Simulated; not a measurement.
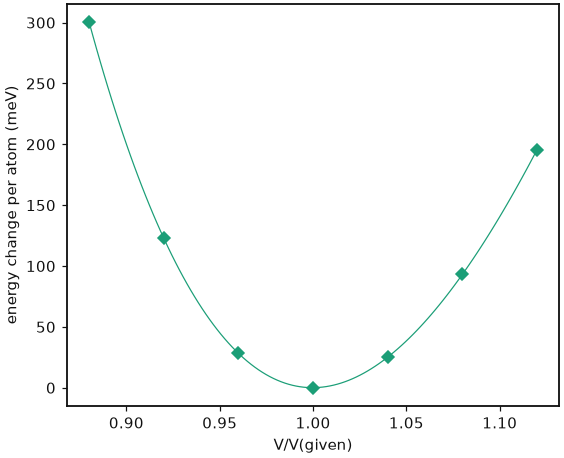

Plotted: energy change per atom against V/V(given).

Computed with an electronic-structure code: plane-wave DFT, scalar-relativistic PAW made under PBE with cores redone for the functional, no dispersion; the given relaxed cell is scaled uniformly, energy at zero smearing counts from the unscaled cell, pressure at the given Fermi-Dirac smearing is positive in compression. Level: RPBE, no spin polarisation.

### For which of these solids was it computed?
A. Sr, Fd-3m (No. 227), 119.9 Å³/atom
B. Ni, P6_3/mmc (No. 194), 11.2 Å³/atom
C. Re, Fm-3m (No. 225), 15.2 Å³/atom

C, Re: energy change per atom from 0 meV to 300 meV, V0 15.16 Å³/atom, B0 351 GPa. The others give: Ni, energy change per atom from 0 meV to 113 meV, V0 11.16 Å³/atom, B0 182 GPa; Sr, energy change per atom from −0.19 meV to 19.44 meV, V0 122.6 Å³/atom, B0 2.15 GPa.

For Ni, limits of the calculation: held non-magnetic: a magnetic state may lie lower.

Run times: 21 timed runs behind this (RPBE equation of state) needed 0.36 to 5.3 s of wall time each (median 1.6 s), on 2 threads of various AMD EPYC and Arm Neoverse processors. The hosts were shared with other jobs. The program was a development build.
